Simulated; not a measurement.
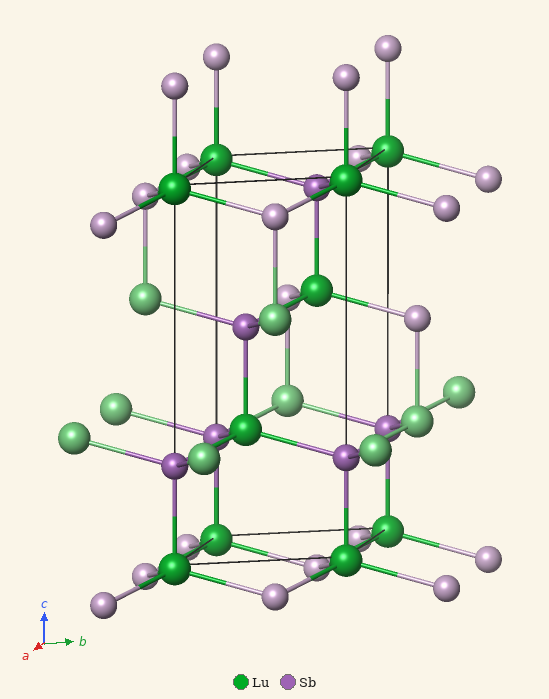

Crystal structure, ball-and-stick style, seen slightly off an axis. The lines enclose the conventional unit cell; boundary atoms appear with their images. Atoms just outside the outline that bond to atoms inside are added, in fainter colours.

LuSb, space group R3m (No. 160), a = 5.052 Å, b = 5.052 Å, c = 10.891 Å, α = 90.00°, β = 90.00°, γ = 120.00°. The structure comes from a structure type filled with these elements by a generator (whether the compound takes this form wasn't checked). The cell was then strained or its atoms displaced on purpose. A calculation with the program used it as input.

This one geometry was computed with an electronic-structure code (DFT, plane waves, PAW) at three levels of theory: PBE, r2SCAN and HSE06. It was relaxed with r2SCAN and then strained.

> How does the band gap change with the level of theory?

PBE: a gap of 1.35 eV, indirect, though the smallest direct gap is only 1 meV larger; r2SCAN: a gap of 1.62 eV, indirect, though the smallest direct gap is only 4 meV larger; HSE06: a gap of 1.94 eV, indirect.

> Collect the results in a table.

| level | cutoff (eV) | k-mesh of the run's cell | gap (eV) | pressure (GPa) |
| --- | --- | --- | --- | --- |
| PBE | 420 | 6×6×6 | 1.35 | -0.7 |
| r2SCAN | 500 | 6×6×6 | 1.62 | -1.5 |
| HSE06 | 420 | 4×4×4 | 1.94 | -0.8 |

Gaps are taken on the k-mesh, the band path or extra points of each run.

Wall time of the runs with 2 atoms in the input: PBE single point, 4.2 s; r2SCAN single point, 7.8 s; HSE06 single point, 74 s. They ran on 2 threads (processor not recorded). Each time covers all that its run computed. The program was a development build.
